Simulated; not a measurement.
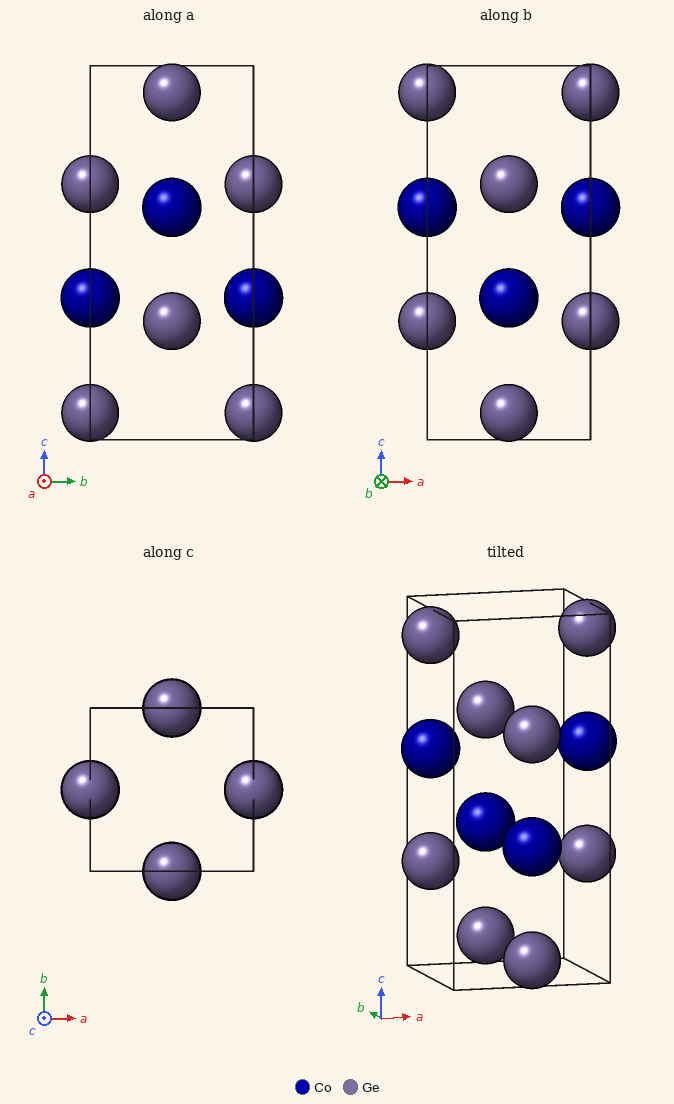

The image is a spheres-only drawing of a crystal, viewed along the a axis, along the b axis, along the c axis and slightly off an axis. The outline marks the conventional unit cell.

Lattice parameters: a = 3.3952 Å, b = 3.3952 Å, c = 7.7723 Å, α = 90.000°, β = 90.000°, γ = 90.000°.

**Write down what is shown as a CIF with its space group and independent sites, with free fractional coordinates to two decimals.**

```cif
data_structure
_symmetry_space_group_name_H-M 'P 4/n m m :1'
_symmetry_Int_Tables_number 129
_cell_length_a 3.3952
_cell_length_b 3.3952
_cell_length_c 7.7723
_cell_angle_alpha 90.000
_cell_angle_beta 90.000
_cell_angle_gamma 90.000
_cell_volume 89.60
loop_
_atom_site_label
_atom_site_type_symbol
_atom_site_symmetry_multiplicity
_atom_site_Wyckoff_symbol
_atom_site_fract_x
_atom_site_fract_y
_atom_site_fract_z
_atom_site_occupancy
Co1 Co 2 c 0.00 0.50 0.62 1
Ge1 Ge 2 c 0.50 0.00 0.68 1
Ge2 Ge 2 c 0.00 0.50 0.93 1
```

Origin of the cell: a structure type filled with these elements by a generator (whether the compound takes this form wasn't checked). The picture shows the end point of a geometry optimisation with DFT PBE, scalar-relativistic, plane waves, PAW.

Timing: the PBE cell relaxation behind this (6 atoms in its input) needed 2 min on one thread of Intel Xeon at 2.7 GHz, with a peak memory of 0.69 GiB. The command was `dft run input.yaml --threads 1 --pin off --max-ram 2560MiB --backend cpu --events-out ev --progress --plain --runs-dir out`. The host was shared with other jobs. The program was a development build.
